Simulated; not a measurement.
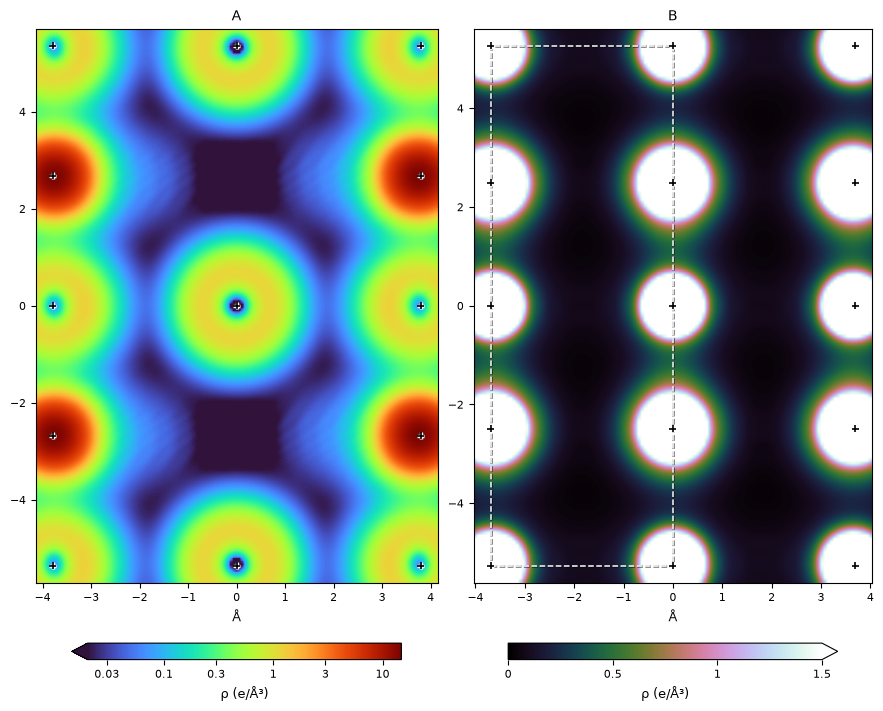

The valence charge density (pseudo) of 2 systems, each on a plane through atoms (crosses mark nuclei in the plane).

The calculation used DFT, r2SCAN+rVV10, plane waves, PAW.

System 1: CsAuBr$_{3}$, the (11̄0) plane of the calculation cell. Space group R-3c; a structure from a database of computed crystals, not necessarily the ambient phase; started from the NaNbO3-161 prototype, which need not be the ambient phase.

```
Cs Au Br
1.0
     3.79145    2.18900    6.19274
    -3.79145    2.18900    6.19274
     0.00000   -4.37799    6.19274
Cs Au Br
2 2 6
Direct
  0.74428 0.74428 0.74428
  0.24428 0.24428 0.24428
  0.99431 0.99431 0.99431
  0.49431 0.49431 0.49431
  0.74430 0.24501 0.24360
  0.24360 0.74430 0.24501
  0.24501 0.24360 0.74430
  0.74501 0.24430 0.74360
  0.24430 0.74360 0.74501
  0.74360 0.74501 0.24430
```

System 2: ZnGa$_{2}$Se$_{4}$, the (101) plane of the conventional cell. Space group P2/m; a structure from a database of computed crystals, not necessarily the ambient phase; started from the CaY2Te4-10 prototype, which need not be the ambient phase.

```cif
data_structure
_symmetry_space_group_name_H-M 'P 1'
_symmetry_Int_Tables_number 1
_cell_length_a 6.3902
_cell_length_b 3.6885
_cell_length_c 6.5502
_cell_angle_alpha 90.000
_cell_angle_beta 108.858
_cell_angle_gamma 90.000
_cell_volume 146.10
loop_
_atom_site_label
_atom_site_type_symbol
_atom_site_fract_x
_atom_site_fract_y
_atom_site_fract_z
_atom_site_occupancy
Zn1 Zn 0.50000 0.00000 0.50000 1
Ga1 Ga 0.00000 0.00000 0.00000 1
Ga2 Ga 0.50000 0.50000 0.00000 1
Se1 Se 0.73500 0.50000 0.74490 1
Se2 Se 0.24636 0.00000 0.77208 1
Se3 Se 0.26500 0.50000 0.25510 1
Se4 Se 0.75364 0.00000 0.22792 1
```

### Which map belongs to which system?

Panel A is system 1, CsAuBr$_{3}$: the plane holds Cs, Au and Br. Au–Br (2.68 Å): ρ is about 0.38 e/Å³ halfway. Panel B is system 2, ZnGa$_{2}$Se$_{4}$: the plane holds Zn, Ga and Se. Ga–Se (2.50 Å): ρ at the midpoint is about 0.46 e/Å³.

Timing: of two timed runs behind this (r2SCAN+rVV10 single point; inputs of 7 to 10 atoms), the shorter took 60 s of wall time and the longer 85 s, on 4 threads of AMD EPYC (Zen 3). Launch command: `dft run input.yaml --threads 4 --pin off --max-ram 4608MiB --backend cpu --events-out ev --progress --plain --runs-dir out`. The hosts were shared, so the times are rough. The program was a development build.
